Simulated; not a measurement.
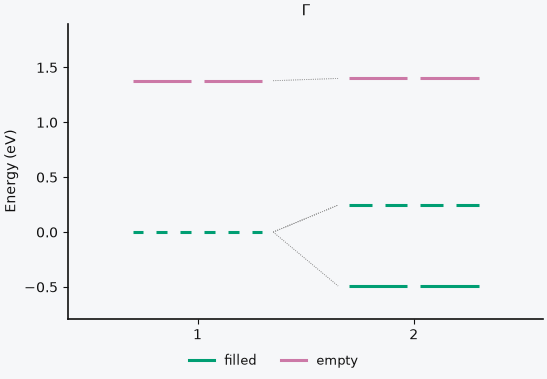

Levels at Γ, each bar one state with spin counted. Zero is the valence top without spin-orbit coupling, and the two sets are aligned on the mean of the six top valence states at Γ.

System: zincblende GaSb, space group F-43m, 2 atoms in the primitive cell, relaxed with r2SCAN, then under −4 % hydrostatic strain; cubic a = 5.886 Å. Run without spin-orbit coupling: r2SCAN, built-in PAW set, 8×8×8 k mesh, 500 eV cutoff, fixed occupations. Run with it: r2SCAN, built-in PAW set, 8×8×8 k mesh, 500 eV cutoff, Fermi-Dirac smearing of 0.02 eV. Neither carries moments.

Which column includes spin-orbit coupling?

Answer. Column 2: it splits levels that are degenerate in column 1.

How does spin-orbit coupling split the valence top at Γ?

Answer. The threefold valence top at Γ (six states with spin) splits into a fourfold level on top and a twofold one 0.74 eV below it, the split-off level.

What happens to the direct gaps?

Answer. The vertical gap goes from 1.38 to 1.15 eV at Γ. A third of the splitting is 0.25 eV, which accounts for the change at Γ: the fourfold level rises by about that much.

And the smallest gap over all k points computed?

Answer. It narrows from 0.93 eV (valence top at Γ, conduction bottom at (0, 0.375, 0.375) in reduced coordinates) to 0.70 eV.

The PAW data sets were made with another functional. LDA, GGA and most meta-GGA functionals understate gaps.

Of two timed runs behind this (inputs of 2 atoms), the shorter took 2.9 s of wall time and the longer 17 s, on 2 threads of AMD EPYC 7R13 (Zen 3), plus one NVIDIA H100 GPU for one of the runs. For example: r2SCAN single point, 2.9 s on 2 threads. The hosts were shared with other jobs. The program was a development build.
